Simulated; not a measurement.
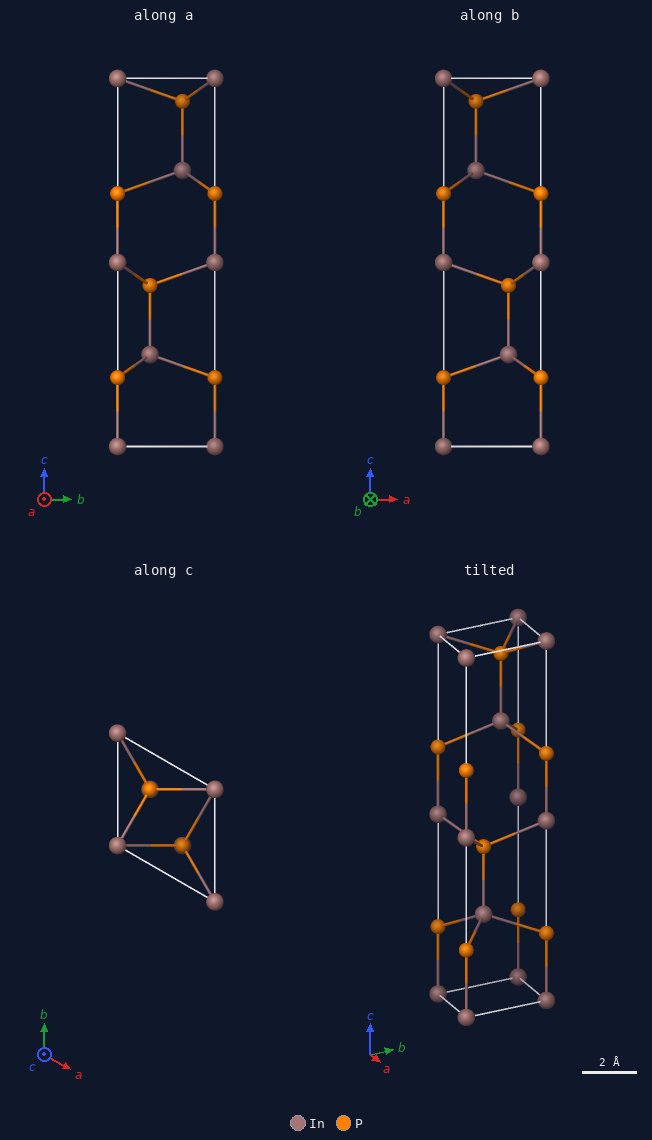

We look at a ball-and-stick model of the crystal along the a axis, along the b axis, along the c axis and slightly off an axis. Lines trace the edges of the conventional unit cell.

Lattice parameters: a = 4.2101 Å, b = 4.2101 Å, c = 13.7840 Å, α = 90.000°, β = 90.000°, γ = 120.000°.

Convert the drawing into a CIF with its space group and independent sites, with free fractional coordinates to two decimals.

Answer.
```cif
data_structure
_symmetry_space_group_name_H-M 'P 63 m c'
_symmetry_Int_Tables_number 186
_cell_length_a 4.2101
_cell_length_b 4.2101
_cell_length_c 13.7840
_cell_angle_alpha 90.000
_cell_angle_beta 90.000
_cell_angle_gamma 120.000
_cell_volume 211.59
loop_
_atom_site_label
_atom_site_type_symbol
_atom_site_symmetry_multiplicity
_atom_site_Wyckoff_symbol
_atom_site_fract_x
_atom_site_fract_y
_atom_site_fract_z
_atom_site_occupancy
In1 In 2 b 0.6667 0.3333 0.25 1
P1 P 2 b 0.6667 0.3333 0.44 1
In2 In 2 a 0.00 0.00 0.50 1
P2 P 2 a 0.00 0.00 0.69 1
```

The structure was taken from a structure type filled with these elements by a generator (whether the compound takes this form wasn't checked). It is drawn as it came out of a relaxation with DFT PBE, scalar-relativistic, plane waves, PAW.

The PBE cell relaxation behind this (8 atoms in its input) needed 2.5 min of wall time on one thread of Arm Neoverse V1, with a peak memory of 0.56 GiB. Command: `dft run input.yaml --threads 1 --pin off --max-ram 2560MiB --backend cpu --events-out ev --progress --plain --runs-dir out`. The host was shared with other jobs. The program was a development build.
